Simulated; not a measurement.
## Run report: SnO, geometry relaxation (part 2 of 2)

The same run, continued: SnO (4 atoms in the cell); DFT PBE, scalar-relativistic, plane waves, PAW, no spin polarisation; cutoff 420 eV, 4×6×4 k-mesh, Gaussian smearing of 0.1 eV. The structure was built on a prototype by a generator; it need not be a known phase. It belongs to a series of runs on one base structure; here: AuCd (B19) type (Pmma, No. 51).

Geometry of the input (Å; fractional positions):
```
4.8441  0.0000  0.0000
0.0000  3.2057  0.0000
0.0000  0.0000  4.9459
Sn 0.7500  0.0000  0.6870
Sn 0.2500  0.0000  0.3130
O  0.7500  0.5000  0.1880
O  0.2500  0.5000  0.8120
```

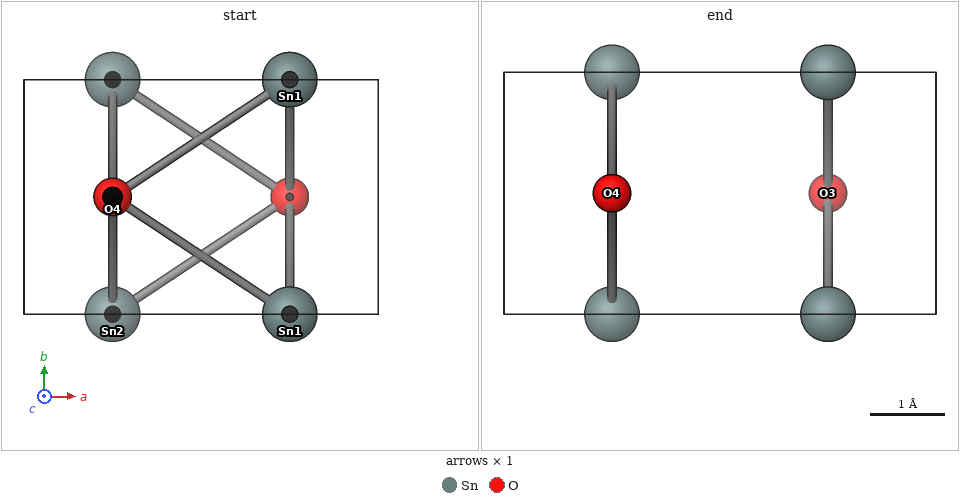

*Before (left) and after (right) the relaxation, at one scale (ball-and-stick view of the cell of the calculation, along the c axis). The black arrows give the displacements (without the part carried along by the change of the cell), at true length.*

The largest moves relative to the cell, 0.95 Å, are those of O3 and O4. By element the largest moves are O 0.95 Å, Sn 0.28 Å. Cell: a 4.844 → 5.905 Å (+21.9 %), b 3.206 → 3.306 Å (+3.1 %), c 4.946 → 3.786 Å (−23.5 %). Volume −3.8 %. Distances before and after: Sn1–O3 2.951 → 2.063 Å, Sn1–O4 2.969 → 3.789 Å. New near contacts form: Sn1–O3 (2.95 → 2.06 Å), Sn2–O4 (2.95 → 2.06 Å). Among the angles that change: O3–Sn1–O3 65.8° → 106.5°, Sn1–O3–Sn1 65.8° → 106.5°, Sn1–O3–Sn1 114.1° → 93.8°. The space group stays Pmma (No. 51). The energy falls by 765 meV per atom in 26 geometry steps. Largest force component: 1.8 eV/Å at the start, 0.038 eV/Å at the end. Pressure: −12.35 GPa at the start and −0.10 GPa at the end. The line search rejected the trial steps at points 11, 23 (counted from 0) and went back. 2 further SCFs at an unchanged geometry re-selected the plane-wave basis for the new cell. The energy change given includes the shifts at the re-selections in mid-walk, which come without any move. A last SCF at the same geometry on a re-selected plane-wave basis shifts the energy by −0.7 meV per atom. (Atoms are counted from 1 in the order of the input.)

```
basis re-selected at this cell: Δ(F+E_penalty+E_count) = -2.829e-3 eV, ΔP = +0.039 GPa vs the last step (what re-selecting the basis moved, of the pressure what is left beyond the Pulay correction that the steps carried, after the strain that the cell walked since its last selection, with what the two solves' SCF thresholds leave and, on support functions, any second-order correction that the steps lacked; it is no measure of the basis error at this ecutwfc). This SCF's stress stands 3.12e-1 GPa from its target on what of the cell is left free (relax.cell.stress_tol is 4.00e-1 GPa) and its largest allowed force component is 3.84e-2 eV/Å (relax.f_tol is 4.00e-2 eV/Å): within both
SCF converged after 6 iterations
Free energy (F): -13181.735483 eV
Harris-Foulkes:  -13181.735483 eV  (|F-HF|=3.64e-12)
Internal energy: -13181.731086 eV  (E = F + TS)
E sigma→0 (E₀):  -13181.733284 eV
Entropy (-TS):   -0.004398 eV (-1.099 meV/atom)
Fermi energy:    8.316684 eV
--- Per-component energies (eV) ---
  E_band       = -218.625771
  E_kinetic    = 719.855612
  E_local      = -2542.107162  (includes V_loc(G=0)·N_el)
  E_nonlocal   = 32.892027
  E_hartree    = 1367.537559
  E_xc         = -910.013146
  E_vxc        = -377.047845  (∫ρ·V_xc dr)
  E_paw        = -8592.141851  (= ΣΔE_a)
  E_vpaw       = -787.298257  (= ΣTr[D̂ρ^β])
  E_aug_tail   = 0.004755  (compensation charges beyond the density's cutoff)
  E_ewald      = -3257.758880
  E_smearing   = -0.004398  (= −TS)
  E_closure    = 0.000000  (closes the sum)
  Σ components = -13181.735483   (vs F -13181.735483, Δ=0.00e0)
--- Forces (eV/Å), atoms counted from 1 ---
  atom   1  Sn     0.00000000     0.00000000     0.03843853
  atom   2  Sn     0.00000000     0.00000000    -0.03843853
  atom   3  O      0.00000000     0.00000000    -0.03838720
  atom   4  O      0.00000000     0.00000000     0.03838720
  max |Σ_I F_I| component: 0.00e0 eV/Å
--- Stress (GPa, compression-positive) ---
        0.225575       0.000000       0.000000
        0.000000      -0.199549       0.000000
        0.000000       0.000000      -0.311924
  P = ⅓ Tr σ = -0.0953 GPa (-0.953 kbar)
--- Band table (eV; the first three rows and the last of 36) ---
  k-point 0: bands = ["-13.1826", "-13.0342", "-12.8259", "-12.7892", "-12.7890", "-12.7854", "-12.7590", "-12.7566", "-12.7452", "-12.6502", "-9.6799", "-9.1871", "1.5651", "3.3231", "4.2117", "4.7544", "5.1199", "5.5913", "6.2349", "6.7149", "8.8113", "13.3116", "13.5973", "16.0636"]
  k-point 1: bands = ["-13.1699", "-13.0294", "-12.8054", "-12.8007", "-12.7973", "-12.7736", "-12.7571", "-12.7507", "-12.7439", "-12.6505", "-9.5700", "-9.1889", "0.7533", "3.2407", "3.8284", "4.9468", "5.2370", "6.3117", "6.4441", "8.0799", "8.4143", "10.9965", "13.7210", "15.4721"]
  k-point 2: bands = ["-13.1569", "-13.0252", "-12.8114", "-12.8064", "-12.7852", "-12.7850", "-12.7607", "-12.7426", "-12.7154", "-12.6508", "-9.4306", "-9.2140", "0.1368", "2.5551", "4.8418", "5.1709", "5.3396", "5.5468", "7.9854", "8.1203", "8.7303", "9.8717", "12.2924", "14.9176"]
  k-point 35: bands = ["-13.2619", "-13.2619", "-12.8553", "-12.8553", "-12.7603", "-12.7603", "-12.6832", "-12.6832", "-12.6453", "-12.6453", "-8.5384", "-8.5384", "1.4187", "1.4187", "3.7260", "3.7260", "5.0853", "5.0853", "6.2893", "6.2893", "12.7382", "12.7382", "12.7498", "12.7498"]
--- Relaxed structure (27 steps of the walk, 25 accepted, 3 SCFs on fresh bases) ---
  F+E_penalty+E_count = -13181.73548314 eV   max|allowed force component| = 3.844e-2 eV/Å   (the final SCF, on the basis selected at the relaxed cell)
  cell:  # Å, volume = 73.9085 Å³
    - [5.904971056398985, 0.0, 0.0]
    - [0.0, 3.3060265861018485, 0.0]
    - [0.0, 0.0, 3.785908470261819]
  atoms:
    - { symbol: Sn, position: [0.75, 1.161679989052325e-34, 0.6118218523099108] }
    - { symbol: Sn, position: [0.25, -3.9896080432100056e-36, 0.3881781476900891] }
    - { symbol: O, position: [0.75, 0.5, -0.06208883769764902] }
    - { symbol: O, position: [0.25, 0.5, 1.0620888376976492] }
```

### Trajectory as extended XYZ (Å, eV, eV/Å), 30 frames, from step=1 to step=30
```
4
Lattice="4.8441 0.0000 0.0000 0.0000 3.2057 0.0000 0.0000 0.0000 4.9459" Properties=species:S:1:pos:R:3:forces:R:3 step=1 energy=-13178.67418 pressure_GPa=-12.35
Sn    3.6331    0.0000    3.3978    0.0000   0.0000   1.7974
Sn    1.2110    0.0000    1.5481    0.0000   0.0000  -1.7974
O     3.6331    1.6028    0.9298    0.0000   0.0000   0.7098
O     1.2110    1.6028    4.0161    0.0000   0.0000  -0.7098
4
Lattice="4.6858 0.0000 0.0000 0.0000 3.1559 0.0000 0.0000 0.0000 4.6989" Properties=species:S:1:pos:R:3:forces:R:3 step=2 energy=-13179.91993 pressure_GPa=-9.22
Sn    3.5144    0.0000    3.4073    0.0000   0.0000   1.3153
Sn    1.1715    0.0000    1.2916    0.0000   0.0000  -1.3153
O     3.5144    1.5779    0.9669    0.0000   0.0000  -0.1414
O     1.1715    1.5779    3.7320    0.0000   0.0000   0.1414
4
Lattice="4.4667 0.0000 0.0000 0.0000 3.0972 0.0000 0.0000 0.0000 4.4902" Properties=species:S:1:pos:R:3:forces:R:3 step=3 energy=-13180.56724 pressure_GPa=0.80
Sn    3.3500    0.0000    3.4367    0.0000   0.0000   0.1504
Sn    1.1167    0.0000    1.0536    0.0000   0.0000  -0.1504
O     3.3500    1.5486    0.8899    0.0000   0.0000  -0.6898
O     1.1167    1.5486    3.6004    0.0000   0.0000   0.6898
4
Lattice="4.4647 0.0000 0.0000 0.0000 3.0678 0.0000 0.0000 0.0000 4.5251" Properties=species:S:1:pos:R:3:forces:R:3 step=4 energy=-13180.68043 pressure_GPa=4.61
Sn    3.3485    0.0000    3.5369    0.0000   0.0000  -0.5442
Sn    1.1162    0.0000    0.9882    0.0000   0.0000   0.5442
O     3.3485    1.5339    0.7996    0.0000   0.0000  -0.5327
O     1.1162    1.5339    3.7255    0.0000   0.0000   0.5327
4
Lattice="4.5906 0.0000 0.0000 0.0000 3.0233 0.0000 0.0000 0.0000 4.6661" Properties=species:S:1:pos:R:3:forces:R:3 step=5 energy=-13180.88313 pressure_GPa=6.76
Sn    3.4430    0.0000    3.6869    0.0000   0.0000  -0.9045
Sn    1.1477    0.0000    0.9792    0.0000   0.0000   0.9045
O     3.4430    1.5117    0.6411    0.0000   0.0000   0.1571
O     1.1477    1.5117    4.0251    0.0000   0.0000  -0.1571
4
Lattice="4.7898 0.0000 0.0000 0.0000 3.0113 0.0000 0.0000 0.0000 4.9127" Properties=species:S:1:pos:R:3:forces:R:3 step=6 energy=-13181.07166 pressure_GPa=1.15
Sn    3.5924    0.0000    3.8627    0.0000   0.0000   0.1517
Sn    1.1975    0.0000    1.0500    0.0000   0.0000  -0.1517
O     3.5924    1.5056    0.5671    0.0000   0.0000  -0.0419
O     1.1975    1.5056    4.3456    0.0000   0.0000   0.0419
4
Lattice="4.9838 0.0000 0.0000 0.0000 2.9913 0.0000 0.0000 0.0000 5.1243" Properties=species:S:1:pos:R:3:forces:R:3 step=7 energy=-13181.09200 pressure_GPa=3.56
Sn    3.7379    0.0000    4.1121    0.0000   0.0000  -0.4291
Sn    1.2460    0.0000    1.0122    0.0000   0.0000   0.4291
O     3.7379    1.4956    0.5061    0.0000   0.0000   0.3230
O     1.2460    1.4956    4.6182    0.0000   0.0000  -0.3230
4
Lattice="5.0641 0.0000 0.0000 0.0000 3.0170 0.0000 0.0000 0.0000 5.1933" Properties=species:S:1:pos:R:3:forces:R:3 step=8 energy=-13181.11690 pressure_GPa=0.63
Sn    3.7980    0.0000    4.1857    0.0000   0.0000   0.0058
Sn    1.2660    0.0000    1.0076    0.0000   0.0000  -0.0058
O     3.7980    1.5085    0.5354    0.0000   0.0000  -0.1185
O     1.2660    1.5085    4.6579    0.0000   0.0000   0.1185
4
Lattice="5.2120 0.0000 0.0000 0.0000 3.0753 0.0000 0.0000 0.0000 5.2194" Properties=species:S:1:pos:R:3:forces:R:3 step=9 energy=-13181.13237 pressure_GPa=-0.11
Sn    3.9090    0.0000    4.2113    0.0000   0.0000  -0.0099
Sn    1.3030    0.0000    1.0081    0.0000   0.0000   0.0099
O     3.9090    1.5377    0.4709    0.0000   0.0000  -0.0247
O     1.3030    1.5377    4.7485    0.0000   0.0000   0.0247
4
Lattice="5.3796 0.0000 0.0000 0.0000 3.1000 0.0000 0.0000 0.0000 5.1594" Properties=species:S:1:pos:R:3:forces:R:3 step=10 energy=-13181.14150 pressure_GPa=-0.10
Sn    4.0347    0.0000    4.1544    0.0000   0.0000  -0.0884
Sn    1.3449    0.0000    1.0050    0.0000   0.0000   0.0884
O     4.0347    1.5500    0.4261    0.0000   0.0000   0.0367
O     1.3449    1.5500    4.7333    0.0000   0.0000  -0.0367
4
Lattice="5.4884 0.0000 0.0000 0.0000 3.1081 0.0000 0.0000 0.0000 4.9483" Properties=species:S:1:pos:R:3:forces:R:3 step=11 energy=-13181.15849 pressure_GPa=-0.11
Sn    4.1163    0.0000    3.9254    0.0000   0.0000   0.0283
Sn    1.3721    0.0000    1.0230    0.0000   0.0000  -0.0283
O     4.1163    1.5540    0.3921    0.0000   0.0000  -0.0226
O     1.3721    1.5540    4.5562    0.0000   0.0000   0.0226
4
Lattice="5.5634 0.0000 0.0000 0.0000 3.1376 0.0000 0.0000 0.0000 4.7767" Properties=species:S:1:pos:R:3:forces:R:3 step=12 energy=-13181.15838 pressure_GPa=0.12 accepted=F
Sn    4.1726    0.0000    3.7812    0.0000   0.0000  -0.1373
Sn    1.3909    0.0000    0.9955    0.0000   0.0000   0.1373
O     4.1726    1.5688    0.3933    0.0000   0.0000   0.0473
O     1.3909    1.5688    4.3833    0.0000   0.0000  -0.0473
4
Lattice="5.5164 0.0000 0.0000 0.0000 3.1188 0.0000 0.0000 0.0000 4.8628" Properties=species:S:1:pos:R:3:forces:R:3 step=13 energy=-13181.16165 pressure_GPa=-0.03
Sn    4.1373    0.0000    3.8391    0.0000   0.0000   0.0115
Sn    1.3791    0.0000    1.0237    0.0000   0.0000  -0.0115
O     4.1373    1.5594    0.3814    0.0000   0.0000  -0.0131
O     1.3791    1.5594    4.4813    0.0000   0.0000   0.0131
4
Lattice="5.5164 0.0000 0.0000 0.0000 3.1188 0.0000 0.0000 0.0000 4.8628" Properties=species:S:1:pos:R:3:forces:R:3 step=14 energy=-13181.23321 pressure_GPa=0.94
Sn    4.1373    0.0000    3.8391    0.0000   0.0000   0.0154
Sn    1.3791    0.0000    1.0237    0.0000   0.0000  -0.0154
O     4.1373    1.5594    0.3814    0.0000   0.0000  -0.0296
O     1.3791    1.5594    4.4813    0.0000   0.0000   0.0296
4
Lattice="5.6344 0.0000 0.0000 0.0000 3.1297 0.0000 0.0000 0.0000 4.8640" Properties=species:S:1:pos:R:3:forces:R:3 step=15 energy=-13181.25418 pressure_GPa=0.61
Sn    4.2258    0.0000    3.8424    0.0000   0.0000   0.0502
Sn    1.4086    0.0000    1.0217    0.0000   0.0000  -0.0502
O     4.2258    1.5649    0.3705    0.0000   0.0000  -0.0959
O     1.4086    1.5649    4.4935    0.0000   0.0000   0.0959
4
Lattice="5.8117 0.0000 0.0000 0.0000 3.1457 0.0000 0.0000 0.0000 4.8562" Properties=species:S:1:pos:R:3:forces:R:3 step=16 energy=-13181.26633 pressure_GPa=2.37
Sn    4.3587    0.0000    3.8356    0.0000   0.0000  -0.5348
Sn    1.4529    0.0000    1.0206    0.0000   0.0000   0.5348
O     4.3587    1.5729    0.3017    0.0000   0.0000   0.3649
O     1.4529    1.5729    4.5545    0.0000   0.0000  -0.3649
4
Lattice="6.0499 0.0000 0.0000 0.0000 3.1874 0.0000 0.0000 0.0000 4.8143" Properties=species:S:1:pos:R:3:forces:R:3 step=17 energy=-13181.30617 pressure_GPa=0.29
Sn    4.5374    0.0000    3.7260    0.0000   0.0000  -0.1237
Sn    1.5125    0.0000    1.0883    0.0000   0.0000   0.1237
O     4.5374    1.5937    0.2229    0.0000   0.0000  -0.0001
O     1.5125    1.5937    4.5914    0.0000   0.0000   0.0001
4
Lattice="6.0973 0.0000 0.0000 0.0000 3.1952 0.0000 0.0000 0.0000 4.8388" Properties=species:S:1:pos:R:3:forces:R:3 step=18 energy=-13181.33124 pressure_GPa=-0.12
Sn    4.5729    0.0000    3.6327    0.0000   0.0000  -0.0447
Sn    1.5243    0.0000    1.2061    0.0000   0.0000   0.0447
O     4.5729    1.5976    0.0895    0.0000   0.0000  -0.0919
O     1.5243    1.5976    4.7493    0.0000   0.0000   0.0919
4
Lattice="6.3365 0.0000 0.0000 0.0000 3.2366 0.0000 0.0000 0.0000 4.6525" Properties=species:S:1:pos:R:3:forces:R:3 step=19 energy=-13181.34818 pressure_GPa=-0.14
Sn    4.7524    0.0000    3.3615    0.0000   0.0000  -0.4419
Sn    1.5841    0.0000    1.2909    0.0000   0.0000   0.4419
O     4.7524    1.6183   -0.0542    0.0000   0.0000   0.2293
O     1.5841    1.6183    4.7067    0.0000   0.0000  -0.2293
4
Lattice="6.3041 0.0000 0.0000 0.0000 3.2481 0.0000 0.0000 0.0000 4.4280" Properties=species:S:1:pos:R:3:forces:R:3 step=20 energy=-13181.45751 pressure_GPa=-0.85
Sn    4.7280    0.0000    3.0259    0.0000   0.0000  -0.3026
Sn    1.5760    0.0000    1.4021    0.0000   0.0000   0.3026
O     4.7280    1.6241   -0.1674    0.0000   0.0000   0.0721
O     1.5760    1.6241    4.5954    0.0000   0.0000  -0.0721
4
Lattice="6.2168 0.0000 0.0000 0.0000 3.2530 0.0000 0.0000 0.0000 4.1861" Properties=species:S:1:pos:R:3:forces:R:3 step=21 energy=-13181.57570 pressure_GPa=-0.62
Sn    4.6626    0.0000    2.7072    0.0000   0.0000  -0.3706
Sn    1.5542    0.0000    1.4789    0.0000   0.0000   0.3706
O     4.6626    1.6265   -0.2578    0.0000   0.0000   0.1673
O     1.5542    1.6265    4.4439    0.0000   0.0000  -0.1673
4
Lattice="5.9818 0.0000 0.0000 0.0000 3.2554 0.0000 0.0000 0.0000 4.0303" Properties=species:S:1:pos:R:3:forces:R:3 step=22 energy=-13181.69079 pressure_GPa=-0.28
Sn    4.4863    0.0000    2.5013    0.0000   0.0000  -0.0714
Sn    1.4954    0.0000    1.5291    0.0000   0.0000   0.0714
O     4.4863    1.6277   -0.2973    0.0000   0.0000   0.0262
O     1.4954    1.6277    4.3276    0.0000   0.0000  -0.0262
4
Lattice="5.7501 0.0000 0.0000 0.0000 3.2703 0.0000 0.0000 0.0000 3.9424" Properties=species:S:1:pos:R:3:forces:R:3 step=23 energy=-13181.70512 pressure_GPa=0.63
Sn    4.3126    0.0000    2.4034    0.0000   0.0000   0.2194
Sn    1.4375    0.0000    1.5390    0.0000   0.0000  -0.2194
O     4.3126    1.6351   -0.3022    0.0000   0.0000  -0.0568
O     1.4375    1.6351    4.2446    0.0000   0.0000   0.0568
4
Lattice="5.7632 0.0000 0.0000 0.0000 3.2744 0.0000 0.0000 0.0000 4.1109" Properties=species:S:1:pos:R:3:forces:R:3 step=24 energy=-13181.67053 pressure_GPa=-2.18 accepted=F
Sn    4.3224    0.0000    2.6217    0.0000   0.0000   0.3563
Sn    1.4408    0.0000    1.4892    0.0000   0.0000  -0.3563
O     4.3224    1.6372   -0.2243    0.0000   0.0000  -0.5299
O     1.4408    1.6372    4.3352    0.0000   0.0000   0.5299
4
Lattice="5.8339 0.0000 0.0000 0.0000 3.2874 0.0000 0.0000 0.0000 3.9291" Properties=species:S:1:pos:R:3:forces:R:3 step=25 energy=-13181.71706 pressure_GPa=0.13
Sn    4.3754    0.0000    2.4239    0.0000   0.0000  -0.0207
Sn    1.4585    0.0000    1.5052    0.0000   0.0000   0.0207
O     4.3754    1.6437   -0.2863    0.0000   0.0000   0.0475
O     1.4585    1.6437    4.2154    0.0000   0.0000  -0.0475
4
Lattice="5.8304 0.0000 0.0000 0.0000 3.2879 0.0000 0.0000 0.0000 3.9041" Properties=species:S:1:pos:R:3:forces:R:3 step=26 energy=-13181.71841 pressure_GPa=0.10
Sn    4.3728    0.0000    2.4111    0.0000   0.0000  -0.0196
Sn    1.4576    0.0000    1.4930    0.0000   0.0000   0.0196
O     4.3728    1.6440   -0.2711    0.0000   0.0000   0.0356
O     1.4576    1.6440    4.1752    0.0000   0.0000  -0.0356
4
Lattice="5.8327 0.0000 0.0000 0.0000 3.2894 0.0000 0.0000 0.0000 3.8059" Properties=species:S:1:pos:R:3:forces:R:3 step=27 energy=-13181.72056 pressure_GPa=0.22
Sn    4.3745    0.0000    2.3517    0.0000   0.0000  -0.0374
Sn    1.4582    0.0000    1.4542    0.0000   0.0000   0.0374
O     4.3745    1.6447   -0.2217    0.0000   0.0000   0.0202
O     1.4582    1.6447    4.0276    0.0000   0.0000  -0.0202
4
Lattice="5.8327 0.0000 0.0000 0.0000 3.2894 0.0000 0.0000 0.0000 3.8059" Properties=species:S:1:pos:R:3:forces:R:3 step=28 energy=-13181.73136 pressure_GPa=0.65
Sn    4.3745    0.0000    2.3517    0.0000   0.0000  -0.0378
Sn    1.4582    0.0000    1.4542    0.0000   0.0000   0.0378
O     4.3745    1.6447   -0.2217    0.0000   0.0000   0.0198
O     1.4582    1.6447    4.0276    0.0000   0.0000  -0.0198
4
Lattice="5.9050 0.0000 0.0000 0.0000 3.3060 0.0000 0.0000 0.0000 3.7859" Properties=species:S:1:pos:R:3:forces:R:3 step=29 energy=-13181.73265 pressure_GPa=-0.13
Sn    4.4287    0.0000    2.3163    0.0000   0.0000   0.0384
Sn    1.4762    0.0000    1.4696    0.0000   0.0000  -0.0384
O     4.4287    1.6530   -0.2351    0.0000   0.0000  -0.0382
O     1.4762    1.6530    4.0210    0.0000   0.0000   0.0382
4
Lattice="5.9050 0.0000 0.0000 0.0000 3.3060 0.0000 0.0000 0.0000 3.7859" Properties=species:S:1:pos:R:3:forces:R:3 step=30 energy=-13181.73548 pressure_GPa=-0.10
Sn    4.4287    0.0000    2.3163    0.0000   0.0000   0.0384
Sn    1.4762    0.0000    1.4696    0.0000   0.0000  -0.0384
O     4.4287    1.6530   -0.2351    0.0000   0.0000  -0.0384
O     1.4762    1.6530    4.0210    0.0000   0.0000   0.0384
```

Time and hardware: the PBE cell relaxation behind this (4 atoms in its input) needed 63 s (wall time) on one thread of Intel Xeon 6975P-C (Granite Rapids), with a peak memory of 0.41 GiB. Command: `dft run input.yaml --threads 1 --pin off --max-ram 2560MiB --backend cpu --events-out ev --progress --plain --runs-dir out`. The host was shared with other jobs. The program was a development build.
